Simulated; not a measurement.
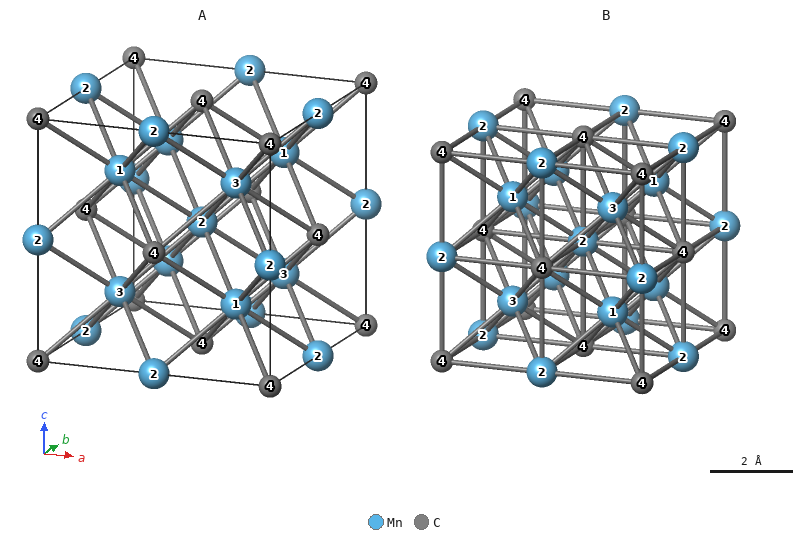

Two geometries of crystalline Mn$_{3}$C (a generated structure, set up in Fm-3m) (coarse preliminary run), drawn at one scale. One is the start of a relaxation, the other its converged end. A ball-and-stick model of the conventional cell (4 times the calculation's cell), seen slightly off an axis. Lengths and directions refer to the drawn axes.

Level of theory: DFT PBE, scalar-relativistic, plane waves, PAW. (plane-wave cutoff 420 eV; k-point mesh 6 × 6 × 6; occupations gaussian; smearing width 0.1 eV; collinear spin; cell and atoms relaxed; force threshold 0.04 eV/Å; at most 70 steps)

### Which one is relaxed?

Structure B is the relaxed one. No atom moves by more than 0.005 Å relative to the cell. Cell: a = b = c 6.190 → 5.336 Å (−13.8 %). Volume −35.9 %. Among the contacts that change: Mn1–Mn3 3.095 → 2.668 Å, Mn2–C4 3.095 → 2.668 Å, Mn1–C4 2.680 → 2.311 Å, Mn1–Mn2 2.680 → 2.311 Å. The space group stays Fm-3m (No. 225). The energy falls by 936 meV per atom in 5 accepted moves (6 points after the start). All forces vanish by symmetry, so only the cell relaxes. The pressure goes from −17.35 to −0.18 GPa. At 1 point the geometry stayed and the basis and grid were re-selected for the new cell (energy shift of 2.0 meV per atom at most each time). The program noted that the starting moments weren't kept. The run may lie on a higher electronic state than the lowest, so the end point isn't shown to be the ground-state structure.

Time and hardware: the PBE cell relaxation behind this (4 atoms in its input) took 68 s of wall time on one thread of Intel Xeon at 2.7 GHz, with a peak memory of 0.49 GiB. Launch command: `dft run input.yaml --threads 1 --pin off --max-ram 2560MiB --backend cpu --events-out ev --progress --plain --runs-dir out`. The host was shared, and the program was a development build.
